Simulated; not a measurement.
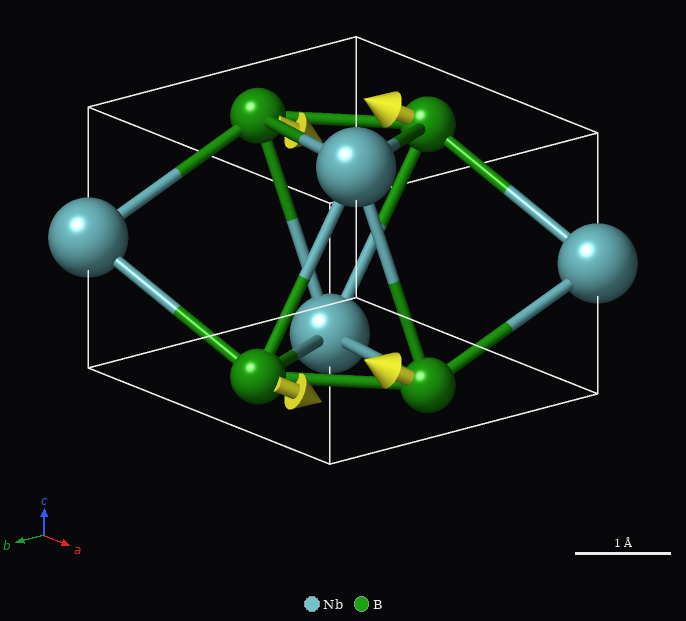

One vibrational mode of a crystal of NbB2 (a generated structure) at the zone centre. Displacements are drawn as yellow arrows; their common scale and sign are arbitrary. The picture is a ball-and-stick view of the cell of the calculation, seen from a free direction.

Computed with DFT PBE, scalar-relativistic, plane waves, PAW. (plane-wave cutoff 420 eV; k-point mesh 18 × 18 × 14; occupations fermi dirac; smearing width 0.15 eV; no spin polarisation)

The frequencies depend somewhat on the k-mesh and the smearing.

Question: Give the symmetry, activity and frequency of this mode.

Answer: This is the E₂g mode (doubly degenerate; one member of the set is drawn) at 97.5 meV, the highest optical level, Raman-active by symmetry. The Nb atoms stay at rest; all motion is along a; atoms of one kind move against one another, with no net shift of their sublattice; it stretches the shortest B–B bonds (1.79 Å).

Run time: the PBE phonon run behind this needed 2 min of wall time on one thread of Arm Neoverse V1, with a peak memory of 1.1 GiB. The host was shared, so the time is rough. The program was a development build.
